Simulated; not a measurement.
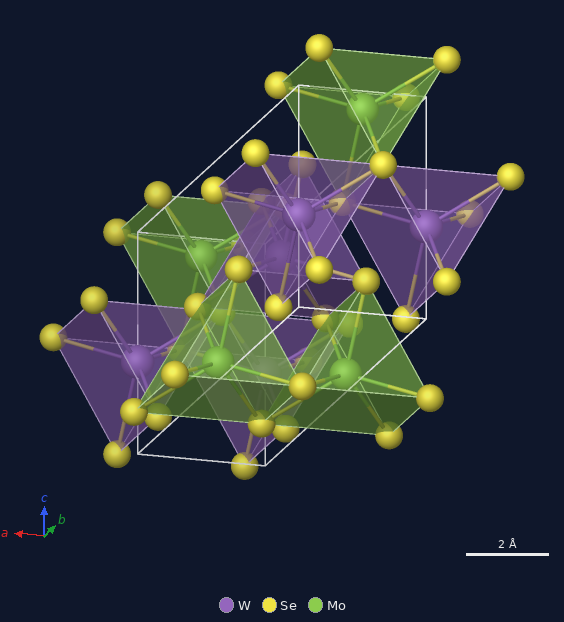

The structure as given in the input (polyhedral view of the cell of the calculation, seen at an oblique angle; polyhedra are completed across the faces of the cell). An atom can appear more than once, as a periodic image.

# Band-structure calculation of MoWSe₄ (part 1 of 2)

The run: band-structure calculation of MoWSe₄ (Pmmn, 12 atoms in the cell). Method and program: DFT, PBE with spin-orbit coupling, plane waves, PAW.

The structure was built on a prototype by a generator; it need not be a known phase. The geometry comes from this level: r2scan-rvv10. Figures and captions count atoms from 1; the log counts them from 0 in places.

The input
```yaml
crystal:
  lattice:
    - [3.3030572756, 0.0, 0.0]
    - [0.0, 13.1170340932, 0.0]
    - [0.0, 0.0, 5.722739009]
  atoms:
    - { symbol: W, position: [0.5, 0.5, 0.5845136123] }
    - { symbol: W, position: [0.0, 0.0, 0.4154863877] }
    - { symbol: Se, position: [0.0, 0.6264605112, 0.4167528117] }
    - { symbol: Se, position: [0.5, 0.1264605112, 0.5832471883] }
    - { symbol: Se, position: [0.0, 0.3735394888, 0.4167528117] }
    - { symbol: Se, position: [0.5, 0.8735394888, 0.5832471883] }
    - { symbol: Mo, position: [0.0, 0.5, 0.0821962115] }
    - { symbol: Mo, position: [0.5, 0.0, 0.9178037885] }
    - { symbol: Se, position: [0.5, 0.6267369159, 0.9164492587] }
    - { symbol: Se, position: [0.0, 0.1267369159, 0.0835507413] }
    - { symbol: Se, position: [0.5, 0.3732630841, 0.9164492587] }
    - { symbol: Se, position: [0.0, 0.8732630841, 0.0835507413] }
kpoints:
  mp_grid: { grid: [8, 2, 4] }
  band_path:
    path:
      - [0.0, 0.0, 0.0]
      - [0.5, 0.0, 0.0]
      - [0.5, 0.5, 0.0]
      - [0.0, 0.5, 0.0]
      - [0.0, 0.0, 0.5]
      - [0.5, 0.0, 0.5]
      - [0.5, 0.5, 0.5]
      - [0.0, 0.5, 0.5]
      - [0.197917, 0.0, -0.5]
      - [0.35, 0.0, 0.0]
    npoints: 1
hamiltonian:
  xc: pbe
scf:
  occupations: { method: fermi_dirac, width: 0.02 }
  n_extra_bands: 14
magnetization:
  noncollinear: true
  spin_orbit: true
output:
  forces: true
  stress: true
  eigenvalues: true
```

Machine: 1 × NVIDIA H100 80GB HBM3, 2 threads of AMD EPYC (Zen 3), 1656 GiB of memory available, shared host.

Output
```
scf.n_extra_bands = 14 over 184 filled bands (N_el = 184.0): the run solves 198 bands
Engine: dft, x86_64-unknown-linux-gnu
Pseudopotentials: kind: paw_fr
Pseudopotential: W, paw_fr, valence charge 14, recommended cutoff 420 eV (normal), W.paw#standard-fr
Pseudopotential: Se, paw_fr, valence charge 16, recommended cutoff 420 eV (normal), Se.paw#standard-fr
Pseudopotential: Mo, paw_fr, valence charge 14, recommended cutoff 420 eV (normal), Mo.paw#standard-fr
Functional definition: PBE
  parameter kappa = 0.804
  parameter beta = 0.06672455060314922
  exchange = pbe_x(kappa = kappa, mu = beta*pi^2/3)
  correlation = pbe_c(beta = beta)
non-collinear run that drives no moment, with spin-orbit: no starting moment large enough to seed its density (crystal.atoms[].spin), no starting occupations that ask for one, no magnetisation constraint and no magnetic field, so the semilocal B_xc is pinned to zero
Crystal: 12 atoms, lattice volume = 247.945 Å³
Basis set: ecut = 420 eV, 4883 PW (Γ), exchange–correlation on 48×180×80 points (8 copies of the dense FFT grid, shifted against one another)
Bands: 198, of which v1, the nominal top of the filled ones, is band 184 counted from 1 (183 counted from 0)
Symmetry: 8 space group operations + 8 with time reversal
Magnetic group: BNS 59.406 (UNI 504), of the structure as read, at distance tolerance 6.3e-5 Å
k-points: 30 of 64
Projection manifold: j_resolved (fully-relativistic pseudo-atomic orbitals)
Non-local potential: W, projectors of the file, l = 0: 3, l = 1: 4, l = 2: 4, l = 3: 2
Non-local potential: Se, projectors of the file, l = 0: 2, l = 1: 4, l = 2: 6, l = 3: 2
Non-local potential: Mo, projectors of the file, l = 0: 3, l = 1: 4, l = 2: 4, l = 3: 2
PAW form: soft (Blöchl's): semilocal exchange-correlation on the pseudo side does not see the compensation charge
PAW one-centre angular grid: W, 590 points (default); XC on 64 Gauss nodes
PAW one-centre angular grid: Se, 590 points (default); XC on 96 Gauss nodes
PAW one-centre angular grid: Mo, 590 points (default); XC on 64 Gauss nodes
Initial density: superposition of atomic densities (chi_scale 0.1, normalization cell, long waves kept (reshape's long-wave potential 0.06 eV rms))
Initial wavefunctions: pseudopotential atomic-orbital guess
Functional: x = pbe(κ = 0.804, μ = 0.2195149727645171), c = pbe(β = 0.06672455060314922)
SCF iter   1: F=—  HF=-74496.741696 eV  |F-HF|=—  |Δ(HF+E_count)|=         —  Δρ=3.75e-2  dr2=1.07e1  dr2_m=0.00e0 (ungated)  ethr=3.10e-3  |M|=0.00e0 ∫|m|=0.00e0 μB  |m|>n=0.0e0 m-floor=0.0e0 τ_xc=0.0e0  β_m=0.30  ⟨swp⟩=5.5  Hψ=13906  notcnv=0
preconditioner: auto → Resta (q_TF=auto, 2.596 Å⁻¹)  ε∞=8.6  [insulator: Δε(μ)=0.779 eV  Ē_g=7.265 eV  σ=0.020 eV  W_gap=1.00  n_scr=72 (ndim 8)  ℏωp=20.0 eV  f_vac=0.029  D(μ)=0.00/eV (n_scr^D=0)  ε∞_Penn≈8.6]
spin=Noncollinear: Resta preconditioning applied to the charge; magnetization (m_x, m_y, m_z) channels mix plain (no charge-response kernel on spin).
SCF iter   2: F=—  HF=-74495.702463 eV  |F-HF|=—  |Δ(HF+E_count)|=    1.04e0  Δρ=2.82e-2  dr2=5.12e0  dr2_m=0.00e0 (ungated)  ethr=3.10e-3  |M|=0.00e0 ∫|m|=0.00e0 μB  |m|>n=0.0e0 m-floor=0.0e0 τ_xc=0.0e0  β_m=0.64  ⟨swp⟩=2.0  Hψ=3786  notcnv=0  defer=184
SCF iter   3: F=—  HF=-74494.607471 eV  |F-HF|=—  |Δ(HF+E_count)|=    1.09e0  Δρ=9.79e-3  dr2=7.43e-1  dr2_m=0.00e0 (ungated)  ethr=2.78e-3  |M|=0.00e0 ∫|m|=0.00e0 μB  |m|>n=0.0e0 m-floor=0.0e0 τ_xc=0.0e0  β_m=0.60  ⟨swp⟩=2.1  Hψ=3845  notcnv=0  defer=194
SCF iter   4: F=—  HF=-74494.511098 eV  |F-HF|=—  |Δ(HF+E_count)|=   9.64e-2  Δρ=4.42e-3  dr2=1.10e-1  dr2_m=0.00e0 (ungated)  ethr=4.04e-4  |M|=0.00e0 ∫|m|=0.00e0 μB  |m|>n=0.0e0 m-floor=0.0e0 τ_xc=0.0e0  β_m=0.63  ⟨swp⟩=2.4  Hψ=4089  notcnv=0  defer=194
SCF iter   5: F=—  HF=-74494.507275 eV  |F-HF|=—  |Δ(HF+E_count)|=   3.82e-3  Δρ=2.63e-3  dr2=3.21e-2  dr2_m=0.00e0 (ungated)  ethr=5.95e-5  |M|=0.00e0 ∫|m|=0.00e0 μB  |m|>n=0.0e0 m-floor=0.0e0 τ_xc=0.0e0  β_m=0.69  ⟨swp⟩=2.9  Hψ=3829  notcnv=0  defer=196
SCF iter   6: F=—  HF=-74494.509686 eV  |F-HF|=—  |Δ(HF+E_count)|=   2.41e-3  Δρ=8.51e-4  dr2=3.83e-3  dr2_m=0.00e0 (ungated)  ethr=1.75e-5  |M|=0.00e0 ∫|m|=0.00e0 μB  |m|>n=0.0e0 m-floor=0.0e0 τ_xc=0.0e0  β_m=0.72  ⟨swp⟩=2.1  Hψ=3697  notcnv=0  defer=196
SCF iter   7: F=—  HF=-74494.510876 eV  |F-HF|=—  |Δ(HF+E_count)|=   1.19e-3  Δρ=3.34e-4  dr2=5.05e-4  dr2_m=0.00e0 (ungated)  ethr=2.08e-6  |M|=0.00e0 ∫|m|=0.00e0 μB  |m|>n=0.0e0 m-floor=0.0e0 τ_xc=0.0e0  β_m=0.75  ⟨swp⟩=2.0  Hψ=5458  notcnv=0  defer=196
SCF iter   8: F=—  HF=-74494.511397 eV  |F-HF|=—  |Δ(HF+E_count)|=   5.21e-4  Δρ=1.02e-4  dr2=3.30e-5  dr2_m=0.00e0 (ungated)  ethr=2.75e-7  |M|=0.00e0 ∫|m|=0.00e0 μB  |m|>n=0.0e0 m-floor=0.0e0 τ_xc=0.0e0  β_m=0.88  ⟨swp⟩=2.0  Hψ=3952  notcnv=0  defer=196
SCF iter   9: F=—  HF=-74494.511679 eV  |F-HF|=—  |Δ(HF+E_count)|=   2.82e-4  Δρ=3.60e-5  dr2=3.30e-6  dr2_m=0.00e0 (ungated)  ethr=1.79e-8  |M|=0.00e0 ∫|m|=0.00e0 μB  |m|>n=0.0e0 m-floor=0.0e0 τ_xc=0.0e0  β_m=0.94  ⟨swp⟩=2.2  Hψ=4276  notcnv=0  defer=196
SCF iter  10: F=—  HF=-74494.511689 eV  |F-HF|=—  |Δ(HF+E_count)|=   9.66e-6  Δρ=1.08e-5  dr2=4.16e-7  dr2_m=0.00e0 (ungated)  ethr=1.80e-9  |M|=0.00e0 ∫|m|=0.00e0 μB  |m|>n=0.0e0 m-floor=0.0e0 τ_xc=0.0e0  β_m=0.78  ⟨swp⟩=2.2  Hψ=5519  notcnv=0  defer=196
SCF iter  11: F=-74494.511689 eV  HF=-74494.511689 eV  |F-HF|=7.41e-8  |Δ(HF+E_count)|=   2.70e-8  Δρ=4.24e-6  dr2=5.48e-8  dr2_m=0.00e0 (ungated)  ethr=5.43e-11  |M|=0.00e0 ∫|m|=0.00e0 μB  |m|>n=0.0e0 m-floor=0.0e0 τ_xc=0.0e0  ⟨swp⟩=10.5  Hψ=14784  notcnv=0
SCF 1 converged in 11 iterations: F = -74494.511689 eV  dr2 = 5.48e-8
  greatest PAW one-centre occupation: 1.000 electrons in one spin orbital (limit 2), on the W atom at site 1 (counted from 0), in its partial waves of l = 0
```

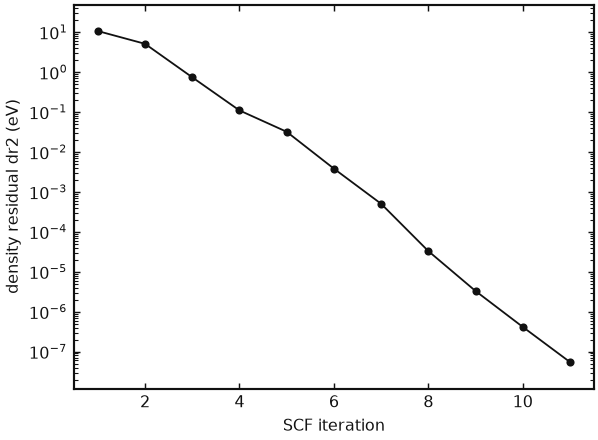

Convergence of the self-consistent field: density residual dr2 against the SCF iteration. The residual falls at every step.

```
NSCF: frozen V_eff on 10 k-points
SCF converged after 11 iterations
Magnetization: |M| = 0.0000 μB,  M = (+0.0000, +0.0000, +0.0000) μB
Absolute magnetization: 0.0000 μB (∫|m|)
  site 0: m = (+0.0000, +0.0000, +0.0000) μB, |m| = 0.0000 μB  (R = 1.04 Å)
  site 1: m = (+0.0000, +0.0000, +0.0000) μB, |m| = 0.0000 μB  (R = 1.04 Å)
  site 2: m = (+0.0000, +0.0000, +0.0000) μB, |m| = 0.0000 μB  (R = 1.04 Å)
  site 3: m = (+0.0000, +0.0000, +0.0000) μB, |m| = 0.0000 μB  (R = 1.04 Å)
  site 4: m = (+0.0000, +0.0000, +0.0000) μB, |m| = 0.0000 μB  (R = 1.04 Å)
  site 5: m = (+0.0000, +0.0000, +0.0000) μB, |m| = 0.0000 μB  (R = 1.04 Å)
  site 6: m = (+0.0000, +0.0000, +0.0000) μB, |m| = 0.0000 μB  (R = 1.04 Å)
  site 7: m = (+0.0000, +0.0000, +0.0000) μB, |m| = 0.0000 μB  (R = 1.04 Å)
  site 8: m = (+0.0000, +0.0000, +0.0000) μB, |m| = 0.0000 μB  (R = 1.04 Å)
  site 9: m = (+0.0000, +0.0000, +0.0000) μB, |m| = 0.0000 μB  (R = 1.04 Å)
  site 10: m = (+0.0000, +0.0000, +0.0000) μB, |m| = 0.0000 μB  (R = 1.04 Å)
  site 11: m = (+0.0000, +0.0000, +0.0000) μB, |m| = 0.0000 μB  (R = 1.04 Å)
Free energy (F): -74494.511689 eV
Harris-Foulkes:  -74494.511689 eV  (|F-HF|=7.41e-8)
Internal energy: -74494.511689 eV  (E = F + TS)
E sigma→0 (E₀):  -74494.511689 eV
Fermi energy:    12.783413 eV
--- Per-component energies (eV) ---
  E_band       = -3384.605215
  E_kinetic    = 2739.000467
  E_local      = -23907.837228  (includes V_loc(G=0)·N_el)
  E_nonlocal   = -4483.882294
  E_hartree    = 11391.524873
  E_xc         = -1738.534256
  E_vxc        = -1727.239736  (∫ρ·V_xc dr)
  E_paw        = -38865.969950  (= ΣΔE_a)
  E_vpaw       = 1212.306006  (= ΣTr[D̂ρ^β])
  E_aug_tail   = -0.004780  (compensation charges beyond the density's cutoff)
  E_ewald      = -19628.808521
  E_smearing   = -0.000000  (= −TS)
  E_closure    = 0.000000  (closes the sum)
  Σ components = -74494.511689   (vs F -74494.511689, Δ=0.00e0)
--- Forces (eV/Å), atoms counted from 1 ---
  atom   1  W     -0.00000000    -0.00000000    -0.00118909
  atom   2  W      0.00000000     0.00000000     0.00118909
  atom   3  Se     0.00000000     0.25347804    -0.03420192
  atom   4  Se     0.00000000     0.25347804     0.03420192
  atom   5  Se     0.00000000    -0.25347804    -0.03420192
  atom   6  Se     0.00000000    -0.25347804     0.03420192
  atom   7  Mo    -0.00000000     0.00000000     0.00310937
  atom   8  Mo     0.00000000    -0.00000000    -0.00310937
  atom   9  Se    -0.00000000     0.23099134     0.03318448
  atom  10  Se     0.00000000     0.23099134    -0.03318448
  atom  11  Se    -0.00000000    -0.23099134     0.03318448
  atom  12  Se     0.00000000    -0.23099134    -0.03318448
  max |Σ_I F_I| component: 1.11e-16 eV/Å
--- Stress (GPa, compression-positive) ---
        2.469885      -0.000000      -0.000000
       -0.000000       4.069996      -0.000000
       -0.000000      -0.000000       2.470171
  P = ⅓ Tr σ = 3.0034 GPa (30.034 kbar)
--- Band table (eV; the first three rows and the last of 30) ---
  k-point 0: bands = ["-61.7858", "-61.7858", "-61.7858", "-61.7858", "-48.8385", "-48.8385", "-48.8385", "-48.8385", "-36.0089", "-36.0089", "-36.0089", "-36.0089", "-36.0089", "-36.0089", "-36.0089", "-36.0089", "-35.9939", "-35.9939", "-35.9939", "-35.9939", "-35.9938", "-35.9938", "-35.9938", "-35.9938", "-35.9778", "-35.9778", "-35.9777", "-35.9777", "-35.9775", "-35.9775", "-35.9774", "-35.9774", "-35.9619", "-35.9619", "-35.9617", "-35.9617", "-35.9614", "-35.9614", "-35.9613", "-35.9613",
      "-35.1231", "-35.1231", "-35.1231", "-35.1231", "-35.1221", "-35.1221", "-35.1220", "-35.1220", "-35.1074", "-35.1074", "-35.1074", "-35.1074", "-35.1071", "-35.1071", "-35.1071", "-35.1071", "-35.0978", "-35.0978", "-35.0977", "-35.0977", "-35.0968", "-35.0968", "-35.0967", "-35.0967", "-35.0828", "-35.0828", "-35.0826", "-35.0826", "-35.0814", "-35.0814", "-35.0813", "-35.0813", "-35.0811", "-35.0811", "-35.0810", "-35.0810", "-35.0804", "-35.0804", "-35.0803", "-35.0803",
      "-35.0657", "-35.0657", "-35.0656", "-35.0656", "-35.0642", "-35.0642", "-35.0640", "-35.0640", "-33.2305", "-33.2305", "-33.2305", "-33.2305", "-24.6526", "-24.6526", "-24.6525", "-24.6525", "-23.5167", "-23.5167", "-23.5167", "-23.5167", "-23.4411", "-23.4411", "-23.4411", "-23.4411", "-22.1933", "-22.1933", "-22.1933", "-22.1933", "-22.1203", "-22.1203", "-22.1203", "-22.1203", "-2.6850", "-2.6850", "-2.4666", "-2.4666", "-1.5889", "-1.5889", "-1.2371", "-1.2371",
      "-0.7403", "-0.7403", "-0.6469", "-0.6469", "-0.5219", "-0.5219", "-0.4327", "-0.4327", "5.5367", "5.5367", "5.7598", "5.7598", "6.1261", "6.1261", "6.6396", "6.6396", "6.8984", "6.8984", "7.0493", "7.0493", "7.6062", "7.6062", "8.2080", "8.2080", "8.9296", "8.9296", "9.0012", "9.0012", "9.0816", "9.0816", "9.6130", "9.6130", "9.6216", "9.6216", "9.7166", "9.7166", "9.7378", "9.7378", "9.8224", "9.8224",
      "10.0096", "10.0096", "10.5555", "10.5555", "10.6186", "10.6186", "10.8581", "10.8581", "10.8966", "10.8966", "10.9911", "10.9911", "11.0029", "11.0029", "11.2107", "11.2107", "11.2780", "11.2780", "11.3168", "11.3168", "11.3541", "11.3541", "12.3258", "12.3258", "14.0288", "14.0288", "14.0663", "14.0663", "14.4027", "14.4027", "14.5987", "14.5987", "14.6820", "14.6820", "14.7428", "14.7428", "14.9167", "14.9167"]
```

The run behind this (12 atoms in its input) took 16 s of wall time on one NVIDIA H100 GPU, with 2 threads of AMD EPYC 7R13 (Zen 3). The machine was shared with other jobs. The program was a development build.
